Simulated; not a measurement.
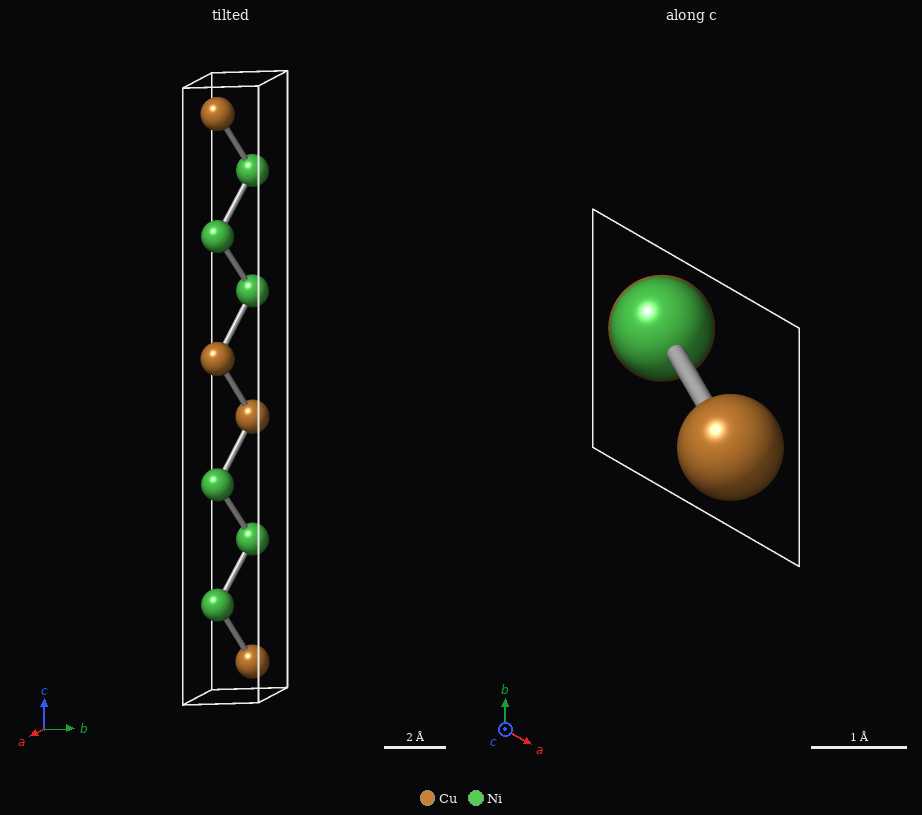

Ball-and-stick representation of a periodic structure, projected slightly off an axis and along the c axis. The wireframe shows the conventional unit cell. Cell: a = 2.51 Å, b = 2.51 Å, c = 20.72 Å, α = 90.00°, β = 90.00°, γ = 120.00°.

The cell started as a structure type filled with these elements by a generator (whether the compound takes this form wasn't checked). Earlier steps of the study, as a rule a relaxation of our own, may have changed the cell and positions, so they can lie some per cent off the listed ones. It was run through an electronic-structure code as a DFT input.

Q: Describe the arrangement of the atoms.

A: Its composition is Cu₂Ni₃. It belongs to space group P6_3/mmc (No. 194) and has a primitive hexagonal lattice. Atoms per cell: 10 (4 Cu, 6 Ni). Around each Cu lie nine Cu and three Ni in an anticuboctahedral arrangement (about 2.5 to 2.6 Å to Cu, 2.5 Å to Ni). Ni takes two kinds of site: 4f with nine Ni and three Cu in an anticuboctahedral arrangement (about 2.5 Å to Ni, 2.5 Å to Cu); 2c with twelve Ni in an anticuboctahedral arrangement at about 2.5 Å. The bonds build a three-dimensional framework.

The calculation: unnamed code, DFT PBEsol, scalar-relativistic, plane waves, PAW, with 420 eV cutoff, 18×18×2 k-points, Gaussian smearing of 0.1 eV, collinear spins.

Q: Which atoms carry magnetic moments in this run, and how do they order?

A: The state reached is ferromagnetic. Sizes: Ni 0.5 to 0.7 μB; net moment 3.0 μB in the run's cell of 10 atoms.

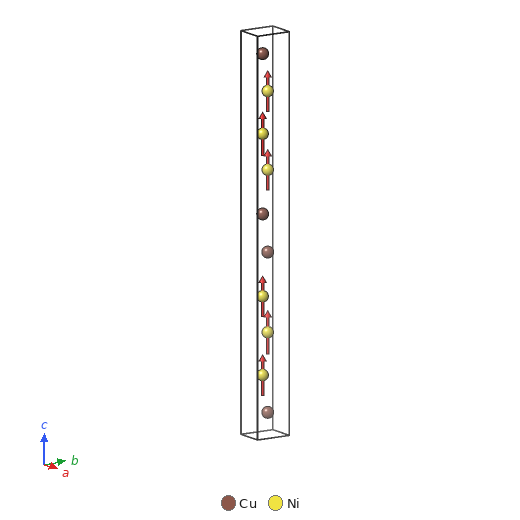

Site moments above 0.25 μB as arrows, small induced ones on non-metal atoms left out (red along the largest or up, blue against, purple across). The run's cell of 10 atoms is drawn.

Q: How large a gap does the method give, if there is one?

A: No gap: in this calculation bands cross the Fermi level.

Q: Predict the Bader charges.

A: Cu +0.02 e; Ni -0.02 to +0.01 e.

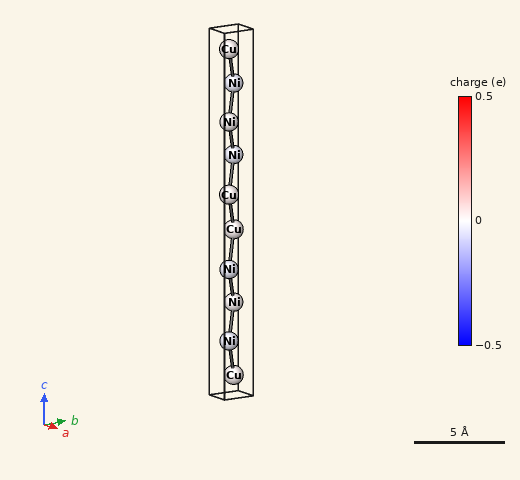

The atoms coloured by those charges. The run's cell of 10 atoms is drawn.

Q: Does this geometry sit at a stationary point of the energy?

A: No. The largest force is 0.04 eV/Å, on Ni. The pressure is -9.1 GPa, so the cell would contract.

The PBEsol single point behind this (10 atoms in its input) needed 5 min of wall time on 4 threads of Intel Xeon at 2.5 GHz (Skylake/Cascade Lake), with a peak memory of 1.7 GiB. Launch command: `dft run input.yaml --threads 4 --pin off --max-ram 8192MiB --backend cpu --events-out ev --progress --plain --runs-dir out`. The host was shared, and the program was a development build.
